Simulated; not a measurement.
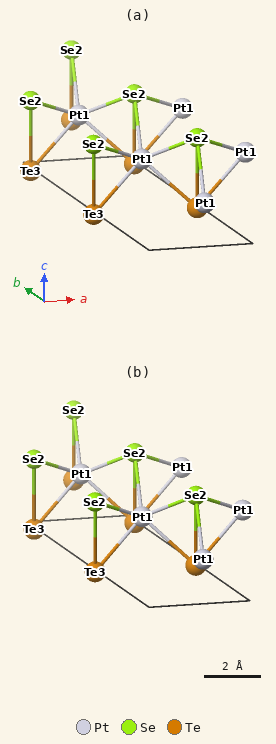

The structure of a slab of composition TePtSe before (top) and after (bottom) a relaxation, at one scale.

The picture is a ball-and-stick view of the 1 × 2 repeat of the cell, outlined in the plane, without the vacuum, seen from a free direction.

Method: DFT, LDA, plane waves, PAW. (plane-wave cutoff 420 eV; k-point mesh 12 × 12 × 1; occupations fermi dirac; smearing width 0.02 eV; no spin polarisation; cell and atoms relaxed; force threshold 0.005 eV/Å)

Question: Summarise the run.

Answer: The energy falls by 82.2 meV per cell of the calculation in 5 accepted moves (7 points after the start). The largest force component goes from 0.7 to 0.0028 eV/Å. The line search rejected the trial step at point 1 of the run, counted from 0. At 1 point the geometry stayed and the basis and grid were re-selected for the new cell (energy shift of 1.0 meV per cell of the calculation at most each time). Pt1 moves most relative to the cell and the layer's centre: 0.009 Å along the normal (+c). By element the largest moves are Pt 0.009 Å, Se 0.006 Å, Te 0.002 Å. In the plane the drawn cell goes a 3.792 → 3.685 Å (−2.8 %), b 7.584 → 7.370 Å (−2.8 %). Near-neighbour distances that change, for instance: Pt1–Se2 2.617 → 2.557 Å, Pt1–Te3 2.683 → 2.640 Å.
